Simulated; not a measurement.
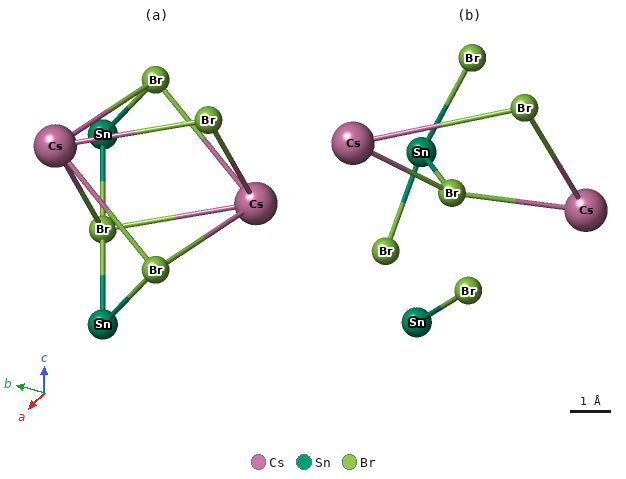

Left: perfect CsSnBr3. Right: the same region with one point defect, after relaxing the atoms in a supercell of 40 sites. A ball-and-stick model of the atoms within 3.8 Å of one point, seen from a free direction.

All numbers below come from DFT, PBEsol, PAW, plane waves. (plane-wave cutoff 420 eV; k-point mesh 1 × 1 × 1; mesh shifted by (0.25, 0.25, 0.25); no spin polarisation) Fermi-Dirac smearing of 0.01 eV. A uniform background neutralises the charged cell. The axes drawn are those of the host's conventional cell.

Question: Which defect is it?

Answer: An extra bromine atom is put between the host's atoms (an interstitial).

The charge state of the cell is +1.

Question: How does the lattice respond?

Answer: The Br atom starts at a place that has, in the undisturbed host, about 2 Cs at 2.87 to 2.88 Å, 4 Br at 2.87 to 2.88 Å around it and ends with 1 Sn at 2.68 Å. Of the host's atoms, a bromine atom moves furthest from its site, by 1.50 Å. The Br atom itself moves about 0.91 Å from where it was put, the exact value depending on how a shift of the host is counted.

Limits of the set-up: the cell is charged, on a uniform background, and energies carry no finite-size correction.

Run time: the PBEsol relaxation behind this (41 atoms in its input) took 3.1 min (wall time) on 7 threads of Arm Neoverse V2. Launch command: `dft run in.yaml --threads 7 --pin off --max-ram 13300MiB --runs-dir r --events-out ev --progress --plain`. The machine was shared with other jobs. The program was a development build.
